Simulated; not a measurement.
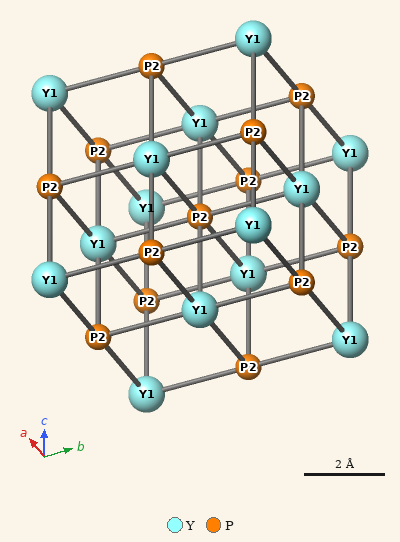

*The input geometry (ball-and-stick view of the cell 4 times as large as that of the calculation, set on its symmetry axes, seen at an oblique angle; atoms are numbered from 1 in the order of the input).*

Near neighbours in the crystal (not all of them lie inside the picture): Y has 6 P at 2.84 Å; P has 6 Y at 2.84 Å.

## Run report: YP, single-point calculation

System: YP (Fm-3m, 2 atoms in the cell).
Method: DFT, PBE, plane waves, PAW, no spin polarisation.

The structure was built on a prototype by a generator. The run did not end well. The geometry comes from this level: r2SCAN. Figures and captions count atoms from 1; the log counts them from 0 in places.

Output:
```
scf.n_extra_bands = 4 over 8 filled bands (N_el = 16.0): the run solves 12 bands
Engine: dft, aarch64-unknown-linux-gnu
Pseudopotentials: kind: paw
Pseudopotential: Y, paw, valence charge 11, recommended cutoff 420 eV (normal), Y.paw
Pseudopotential: P, paw, valence charge 5, recommended cutoff 420 eV (normal), P.paw
Functional definition: PBE
  parameter kappa = 0.804
  parameter beta = 0.06672455060314922
  exchange = pbe_x(kappa = kappa, mu = beta*pi^2/3)
  correlation = pbe_c(beta = beta)
Crystal: 2 atoms, lattice volume = 45.907 Å³
Basis set: ecut = 420 eV, 893 PW (Γ), exchange–correlation on 54×54×54 points (8 copies of the dense FFT grid, shifted against one another)
Bands: 12, of which v1, the nominal top of the filled ones, is band 8 counted from 1 (7 counted from 0)
Symmetry: 48 space group operations
Space group: Fm-3m (ITA 225), of the structure as read, at distance tolerance 3.6e-5 Å
k-points: 16 of 216
Non-local potential: Y, projectors of the file, l = 0: 3, l = 1: 2, l = 2: 2, l = 3: 1
Non-local potential: P, projectors of the file, l = 0: 2, l = 1: 2, l = 2: 2
PAW form: soft (Blöchl's): semilocal exchange-correlation on the pseudo side does not see the compensation charge
PAW one-centre angular grid: Y, 590 points (default); XC on 64 Gauss nodes
PAW one-centre angular grid: P, 110 points (default); XC on 64 Gauss nodes
Initial density: superposition of atomic densities (neutral atoms: chi_scale 0, normalization atom), corrected by the library's trained network
Initial wavefunctions: pseudopotential atomic-orbital guess
Functional: x = pbe(κ = 0.804, μ = 0.2195149727645171), c = pbe(β = 0.06672455060314922)
SCF iter   1: F=—  HF=-4607.680900 eV  |F-HF|=—  |Δ(HF+E_count)|=         —  Δρ=7.23e-4  dr2=3.06e-4  ethr=1.77e-3  ⟨swp⟩=5.1  Hψ=2386  notcnv=0
preconditioner: auto → none  [insulator: Δε(μ)=0.293 eV  Ē_g=7.435 eV  σ=0.020 eV  W_gap=1.00  n_scr=14 (ndim 8)  ℏωp=15.5 eV  f_vac=0.000  D(μ)=0.01/eV (n_scr^D=0)  ε∞_Penn≈5.3]
SCF iter   2: F=—  HF=-4607.680888 eV  |F-HF|=—  |Δ(HF+E_count)|=   1.15e-5  Δρ=3.56e-4  dr2=4.15e-5  ethr=1.91e-6  ⟨swp⟩=2.9  Hψ=972  notcnv=0
Error: did not converge after 2 iterations: dr2 = 4.15e-5 (threshold 1.00e-7), under the density mixer `msr1`, which `scf.mixing.algorithm: auto` chose by the deck's other keys (type `scf.mixing.algorithm: msr1` to keep it); raise `scf.max_iter`, which need not help a stalled SCF, or adjust the mixing (`scf.mixing`) or, under a smearing, its width (`scf.occupations.width`, in either direction: another width is another result); this SCF holds its density and magnetisation to the symmetry operations that it keeps, and cannot end on a state that breaks one of them: if the state sought breaks one, re-run with `crystal.symmetry.detect: false`, without `crystal.symmetry.time_reversal: true`, on a non-collinear deck whose state breaks time reversal, with `crystal.symmetry.time_reversal: false` beside it (there exact exchange or a DFT+U term alone can polarise the run; a magnetic state wants starting moments), where the deck allows it (that run may end on another state, and need not converge either); this run sums exchange and correlation on more points than the dense box has (`basis.xc_grid`), where a deck that converges on the dense box may not converge: try another level (where the key is left out runs that use forces, runs that use the stress, dielectric runs by a finite field, finite-displacement phonons, runs of phonons.displacement_patterns under a GGA or a meta-GGA, phonons by method: dfpt, dielectric runs by the response, runs on support functions, runs on PAW files under a meta-GGA or a hybrid on one, runs at kind: all_electron or under a hybrid on a GGA, runs under a text's formulas of a gradient, and runs on PAW files that evaluate rPW86 or Becke's exchange or LYP's correlation can take a finer level, which can go by the root key accuracy; a number is taken as typed), or, where it is served, `1`, the dense box, on which forces and the stress change with where the atoms sit on the grid; a lower level also moves a field's Born charges, by the response (dielectric, § Limitations, in the input reference) or by a finite field; under a meta-GGA, try another mixer (`scf.mixing.algorithm: anderson` or `broyden`); mind that the stability of the state on which such a run converges can go unchecked at the default of `scf.lower_state_search`; see `basis.xc_grid`, Limitations — the other mixer that `auto` picks from is left to try (`scf.mixing.algorithm: broyden`); it can need more iterations, either can converge an SCF that the other leaves open, and the two can end on different states; the input reference at `scf.mixing.algorithm` says more, and from which start to try it
```

The run was set up as follows.

The input:
```yaml
crystal:
  lattice:
    - [0.0, 2.8419402559, 2.8419402559]
    - [2.8419402559, 0.0, 2.8419402559]
    - [2.8419402559, 2.8419402559, 0.0]
  atoms:
    - { symbol: "Y", position: [0.0, 0.0, 0.0] }
    - { symbol: P, position: [0.5, 0.5, 0.5] }
kpoints:
  mp_grid: { grid: [6, 6, 6] }
hamiltonian:
  xc: pbe
scf:
  occupations: { method: fermi_dirac, width: 0.02 }
  n_extra_bands: 4
  max_iter: 2
output:
  forces: true
  stress: true
  eigenvalues: true
```

Launched with:
```bash
dft run input.yaml --threads 4 --pin off --max-ram 3686MiB --backend cpu --events-out ev --progress --plain --runs-dir out
```

What the run reported:

- outcome: not converged
- space group (tolerance 0.01 Å): Fm-3m (225)
- hardware: 4 threads of an Arm (aarch64) CPU, shared host
- peak memory: 0.26 GiB

Diagnosis:

Some settings of this run were drawn to be unusual or wrong. The run did not converge. Its last values are not results.

Time and hardware: the run behind this (2 atoms in its input, 2 SCF iterations) lasted 0.21 s of wall time on 4 threads (processor not recorded). The program was a development build.
